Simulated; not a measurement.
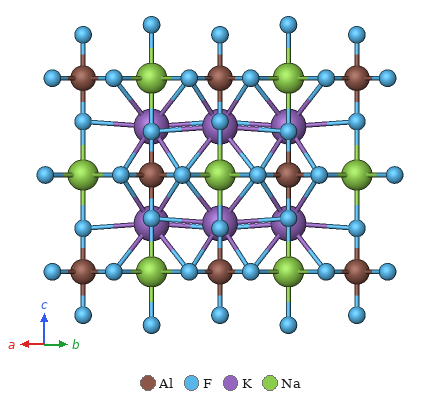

The structure, seen along [110]; the drawing may span several cells.

Structure (in its standard cell), the end point of a relaxation with the program, DFT, PAW plane waves, r2scan; the starting structure was generated, so it need not be a known form of this composition:

```yaml
crystal:
  lattice:
    - [8.08190, 0.00000, 0.00000]
    - [0.00000, 8.08190, 0.00000]
    - [0.00000, 0.00000, 8.08190]
  atoms:
    - { symbol: Al, position: [0.00000, 0.00000, 0.00000] }
    - { symbol: F, position: [0.22423, 0.00000, 0.00000] }
    - { symbol: F, position: [0.50000, 0.72423, 0.00000] }
    - { symbol: F, position: [0.77577, 0.00000, 0.00000] }
    - { symbol: F, position: [0.50000, 0.27577, 0.00000] }
    - { symbol: F, position: [0.50000, 0.00000, 0.72423] }
    - { symbol: F, position: [0.00000, 0.00000, 0.77577] }
    - { symbol: K, position: [0.25000, 0.75000, 0.75000] }
    - { symbol: K, position: [0.25000, 0.25000, 0.75000] }
    - { symbol: Na, position: [0.50000, 0.00000, 0.00000] }
    - { symbol: Al, position: [0.00000, 0.50000, 0.50000] }
    - { symbol: F, position: [0.22423, 0.50000, 0.50000] }
    - { symbol: F, position: [0.50000, 0.22423, 0.50000] }
    - { symbol: F, position: [0.77577, 0.50000, 0.50000] }
    - { symbol: F, position: [0.50000, 0.77577, 0.50000] }
    - { symbol: F, position: [0.50000, 0.50000, 0.22423] }
    - { symbol: F, position: [0.00000, 0.50000, 0.27577] }
    - { symbol: K, position: [0.25000, 0.25000, 0.25000] }
    - { symbol: K, position: [0.25000, 0.75000, 0.25000] }
    - { symbol: Na, position: [0.50000, 0.50000, 0.50000] }
    - { symbol: Al, position: [0.50000, 0.00000, 0.50000] }
    - { symbol: F, position: [0.72423, 0.00000, 0.50000] }
    - { symbol: F, position: [0.00000, 0.72423, 0.50000] }
    - { symbol: F, position: [0.27577, 0.00000, 0.50000] }
    - { symbol: F, position: [0.00000, 0.27577, 0.50000] }
    - { symbol: F, position: [0.00000, 0.00000, 0.22423] }
    - { symbol: F, position: [0.50000, 0.00000, 0.27577] }
    - { symbol: K, position: [0.75000, 0.75000, 0.25000] }
    - { symbol: K, position: [0.75000, 0.25000, 0.25000] }
    - { symbol: Na, position: [0.00000, 0.00000, 0.50000] }
    - { symbol: Al, position: [0.50000, 0.50000, 0.00000] }
    - { symbol: F, position: [0.72423, 0.50000, 0.00000] }
    - { symbol: F, position: [0.00000, 0.22423, 0.00000] }
    - { symbol: F, position: [0.27577, 0.50000, 0.00000] }
    - { symbol: F, position: [0.00000, 0.77577, 0.00000] }
    - { symbol: F, position: [0.00000, 0.50000, 0.72423] }
    - { symbol: F, position: [0.50000, 0.50000, 0.77577] }
    - { symbol: K, position: [0.75000, 0.25000, 0.75000] }
    - { symbol: K, position: [0.75000, 0.75000, 0.75000] }
    - { symbol: Na, position: [0.00000, 0.50000, 0.00000] }
```

**What does the kinematic electron diffraction pattern along [110] look like at 200 kV (B = 0.5 Å²)?**

The spots form a centred rectangular net with both shortest vectors at d = 4.67 Å, 70.5° apart. They are -1 1 -1 and -1 1 1. The pattern has symmetry 2mm. The lattice centring (F) removes all reflections that break h + k = 2n, h + l = 2n.

Strongest reflections with d > 1.43 Å, one of each family (|F|² from tabulated Gaussian fits of the electron scattering factors, times a small damping for the curvature of the Ewald sphere):

| hkl | d (Å) | I (strongest = 100) |
| --- | --- | --- |
| 0 0 4 | 2.020 | 100 |
| 2 -2 2 | 2.333 | 43 |
| 2 -2 0 | 2.857 | 36 |
| 2 -2 4 | 1.650 | 8 |
| 1 -1 1 | 4.666 | 4 |
| 3 -3 3 | 1.555 | 3 |

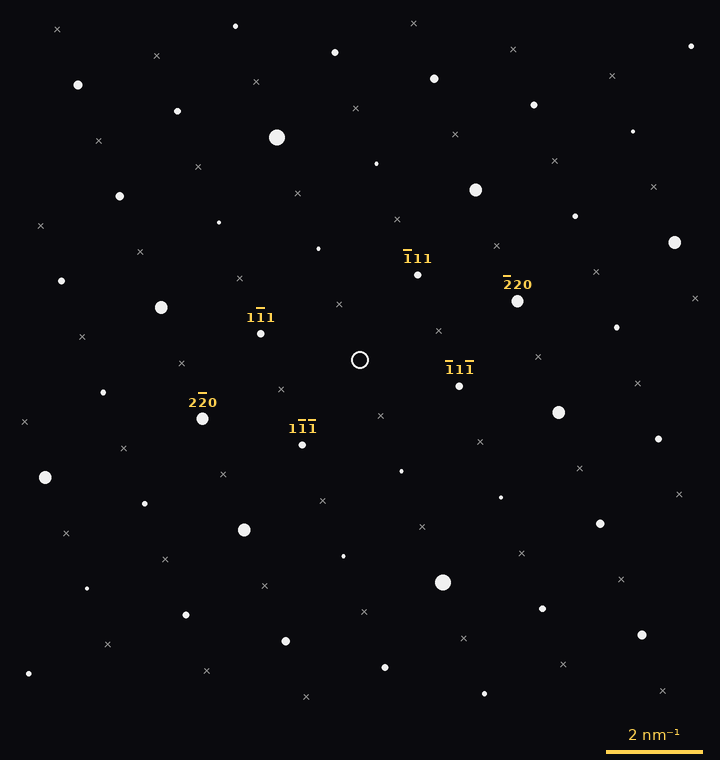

Calculated pattern, seen from the source side with [110] pointing towards the source; crosses mark the places of extinct reflections.

Time and hardware: the run behind this (10 atoms in its input) took 55 s of wall time on 2 threads of Intel Xeon Platinum 8375C (Ice Lake). The command was `dft run input.yaml --threads 2 --pin off --max-ram 3584MiB --backend cpu --events-out ev --progress --plain --runs-dir out`. The host was shared with other jobs. The program was a development build.
